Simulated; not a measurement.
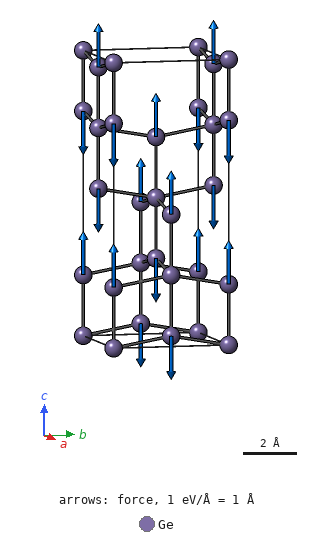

Starting geometry of crystalline Ge (a generated structure, set up in I4_1/amd) (coarse preliminary run) with the computed forces as blue arrows. Style: ball-and-stick. Shown: the conventional cell (2 times the calculation's cell), slightly off an axis. Lengths and directions refer to the drawn axes.

These are results of DFT PBE, scalar-relativistic, plane waves, PAW, not measurements. Set-up: plane-wave cutoff 420 eV; k-point mesh 6 × 6 × 6; occupations gaussian; smearing width 0.1 eV; no spin polarisation; cell and atoms relaxed; force threshold 0.04 eV/Å; at most 70 steps.

Q: What follows when this structure is relaxed?

A: It isn't relaxed: the largest force vector, on Ge atoms, is 1.69 eV/Å. The atoms end up moving mostly along the starting forces (cosine between the two patterns 1.00). Over 13 accepted moves (16 points after the start) the energy falls by 1065 meV per atom. Largest force component: 1.7 eV/Å at the start, 0.00037 eV/Å at the end. The pressure goes from 37.19 to 0.15 GPa. The line search rejected the trial step at point 11 of the run, counted from 0. At 2 points the geometry stayed and the basis and grid were re-selected for the new cell (energy shift of 8.3 meV per atom at most each time). The largest moves relative to the cell, 1.05 Å, are those of Ge atoms. The volume changes by +3.7 %, with a = b 4.520 → 5.160 Å (+14.1 %), c 10.901 → 8.678 Å (−20.4 %). Near-neighbour distances that change, for instance: Ge–Ge 6.262 → 2.893 Å, Ge–Ge 4.197 → 2.679 Å, Ge–Ge 2.320 → 2.892 Å, Ge–Ge 2.296 → 2.679 Å. New near contacts form: Ge–Ge (4.20 → 2.68 Å). Among the angles between lasting bonds that change: Ge–Ge–Ge 100.2° → 74.3°, Ge–Ge–Ge 79.8° → 105.7°, Ge–Ge–Ge 159.7° → 148.7°. The space group stays I4_1/amd (No. 141).

Time and hardware: the PBE cell relaxation behind this (6 atoms in its input) needed 8.1 min (wall time) on one thread of Intel Xeon at 2.5 GHz (Skylake/Cascade Lake), with a peak memory of 0.51 GiB. Command: `dft run input.yaml --threads 1 --pin off --max-ram 2560MiB --backend cpu --events-out ev --progress --plain --runs-dir out`. The host was shared, and the program was a development build.
